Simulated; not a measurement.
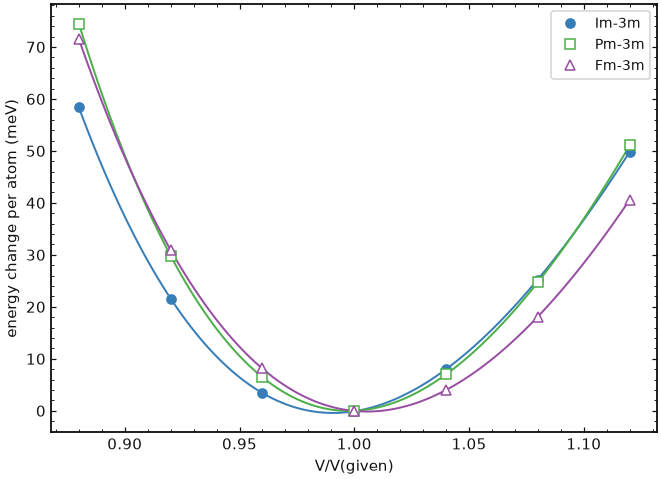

Caption: Energy change per atom against V/V(given), with one curve for each structure, for Ge. Each energy curve has its own zero, so the curves don't rank the structures.

Settings that differ: Im-3m: k mesh 15×15×15; Pm-3m: k mesh 13×13×13; Fm-3m: k mesh 14×14×14; V(given) differs: Im-3m 19.33 Å³/atom, Pm-3m 19.99 Å³/atom, Fm-3m 19.56 Å³/atom.

The fitted equilibrium volumes, smallest first, are Im-3m 19.15, Fm-3m 19.67, Pm-3m 19.94 Å³/atom. The fitted bulk moduli, smallest first, are Fm-3m 60.8, Im-3m 62.6, Pm-3m 67.9 GPa.

Calculation: plane-wave DFT, scalar-relativistic PAW made under PBE with cores redone for the functional, no dispersion; the given relaxed cell is scaled uniformly, energy at zero smearing counts from the unscaled cell, pressure at the given Fermi-Dirac smearing is positive in compression. Level: PBE, no spin polarisation.

wave cutoff 420 eV; smearing width 0.1 eV.

One of the inputs:
```
crystal:
  lattice:
    - [2.6770829366, 0.0, 0.0]
    - [0.0, 2.6770829366, 0.0]
    - [0.0, 0.0, 2.6770829366]
  atoms:
    - { symbol: Ge, position: [0.0, 0.0, 0.0] }
hamiltonian:
  xc: pbe
  pseudopotentials:
    kind: paw
    paw:
      Ge: "pseudopotentials/Ge.paw"
basis:
  ecutwfc: 420
  fft_grid_basis: typed
kpoints:
  mp_grid: { grid: [13, 13, 13], shift: [0, 0, 0] }
magnetization:
  spin_polarized: false
scf:
  occupations: { method: fermi_dirac, width: 0.1 }
  lower_state_search: "off"
output:
  stress: true
```

Run as:
```bash
dft run input.yaml --threads 1 --pin off --max-ram 3584MiB --backend cpu --events-out ev --progress --plain --runs-dir out
```

Run times: 21 timed runs behind this (PBE equation of state) needed 1.9 to 4.2 s of wall time each (median 2.7 s), on one thread of Intel Xeon Platinum 8259CL (Skylake/Cascade Lake). The hosts were shared, and the program was a development build.
